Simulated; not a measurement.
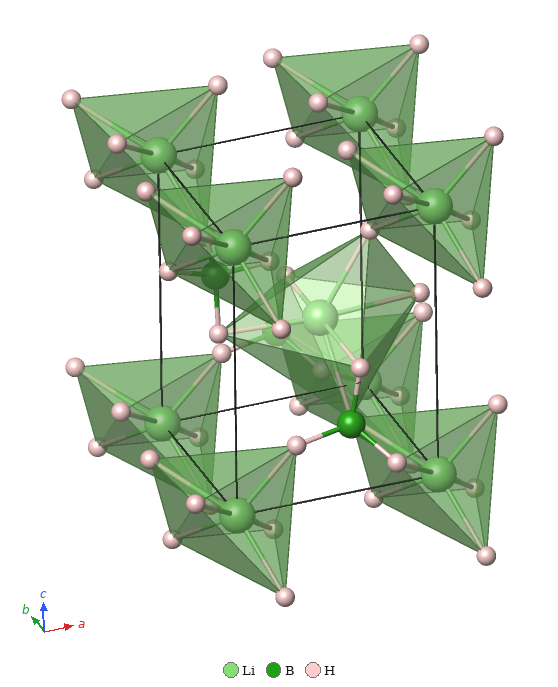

View from a general direction, drawn as a polyhedral model. The wireframe shows the unit cell. A few atoms beyond the faces are included.

LiBH4, a = 4.23 Å, b = 4.26 Å, c = 5.78 Å, α = 87.82°, β = 88.16°, γ = 88.90°.

Calculation details: DFT r2SCAN, scalar-relativistic, plane waves, PAW; a basis cut at 500 eV, a 6×6×4 mesh of k-points, Gaussian smearing of 0.02 eV, no spin polarisation.

Q: Metal or not?

A: An insulator at this level, with a gap of 6.54 eV, indirect; the smallest direct gap is 6.83 eV.

Q: What is the pressure at this volume?

A: The computed pressure is -1.0 GPa (stretched: it would shrink).

The structure comes from a structure type filled with these elements by a generator (whether the compound takes this form wasn't checked). Earlier steps of the study may have refined or changed the cell and positions. A calculation with the program used it as input.

Run time: the r2SCAN single point behind this (12 atoms in its input) took 1.7 min on 4 threads of Arm Neoverse N1, with a peak memory of 1.1 GiB. The host was shared with other jobs. The program was a development build.
